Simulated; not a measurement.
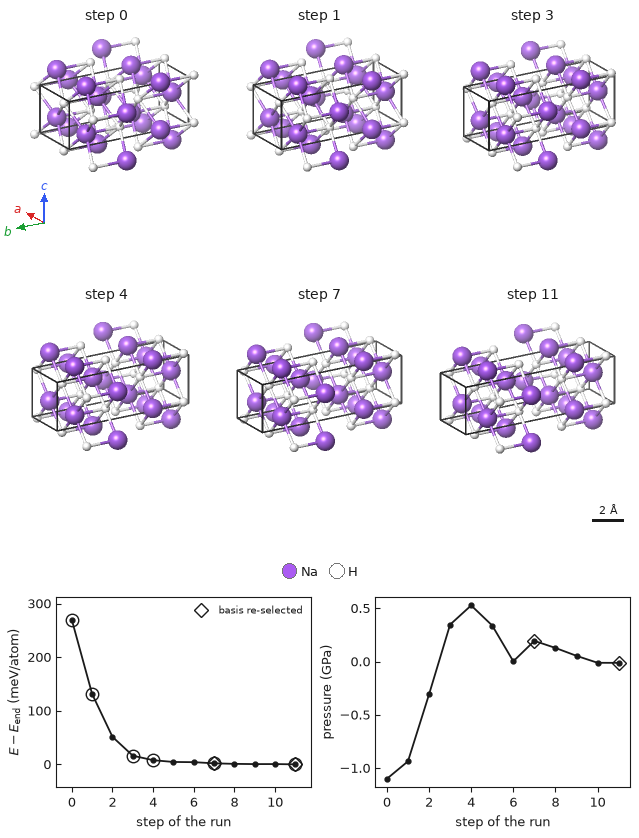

Frames of a relaxation of crystalline NaH (a generated structure, set up in Cmcm) (coarse preliminary run), marked on the history of the run. The picture is a ball-and-stick view of the conventional cell (2 times the calculation's cell), seen from a free direction. Lengths and directions refer to the drawn axes.

Computed with DFT PBE, scalar-relativistic, plane waves, PAW.

Input
```yaml
crystal:
  lattice:
    - [1.88311588, -4.64597754, 0.0]
    - [1.88311588, 4.64597754, 0.0]
    - [0.0, 0.0, 3.38352449]
  atoms:
    - { symbol: Na, position: [0.85939003, 0.14060997, 0.75] }
    - { symbol: Na, position: [0.14060997, 0.85939003, 0.25] }
    - { symbol: H, position: [0.57748276, 0.42251724, 0.75] }
    - { symbol: H, position: [0.42251724, 0.57748276, 0.25] }
basis:
  ecutwfc: 420
kpoints:
  mp_grid: { grid: [6, 6, 6] }
hamiltonian:
  xc: pbe
scf:
  occupations: { method: gaussian, width: 0.1 }
  lower_state_search: "off"
output:
  forces: true
  stress: true
  eigenvalues: true
relax:
  adjacent_minimum: "off"
  f_tol: 0.04
  max_steps: 70
  cell: { stress_tol: 0.4 }
```

Command:
```bash
dft run input.yaml --threads 1 --pin off --max-ram 2048MiB --backend cpu --events-out ev --progress --plain --runs-dir out
```

Describe the path.

The energy falls by 269 meV per atom in 9 accepted moves (11 points after the start). The largest force component goes from 1.2 to 0.0027 eV/Å. Pressure: −1.10 GPa at the start and −0.01 GPa at the end. The SCF was repeated twice at an unchanged geometry on a basis and grid sized afresh for the cell, which shifted the energy by 2.1 meV per atom at most. The largest moves relative to the cell, 0.77 Å, are those of H3 and H4. H3 goes along −b. By element the largest moves are H 0.77 Å, Na 0.05 Å. The volume changes by +7.1 %, with a 3.766 → 3.264 Å (−13.3 %), b 9.292 → 11.579 Å (+24.6 %), c 3.384 → 3.356 Å (−0.8 %). Among the contacts that change: Na1–Na2 3.113 → 3.754 Å, Na1–Na1 3.766 → 3.264 Å, Na1–H4 2.599 → 2.341 Å, Na1–H3 2.619 → 2.446 Å. The space group stays Cmcm (No. 63). The run took 15 s on 1 thread of Intel(R) Xeon(R) 6975P-C (Granite Rapids) (shared host), peak memory 0.4 GiB. Energy changes below include the shifts from bases selected anew. From step 0 to 1: H atoms move most (0.20 Å), volume −1.7 %, energy −138 meV per atom. From step 1 to 3: H atoms move most (0.27 Å), volume −4.4 %, energy −115 meV per atom. From step 3 to 4: H atoms move most (0.06 Å), volume +1.4 %, energy −8.4 meV per atom. From step 4 to 7: H atoms move most (0.07 Å), volume +5.7 %, energy −5.8 meV per atom. From step 7 to 11: Na and H atoms move most (0.07 Å), volume +6.4 %, energy −1.9 meV per atom.
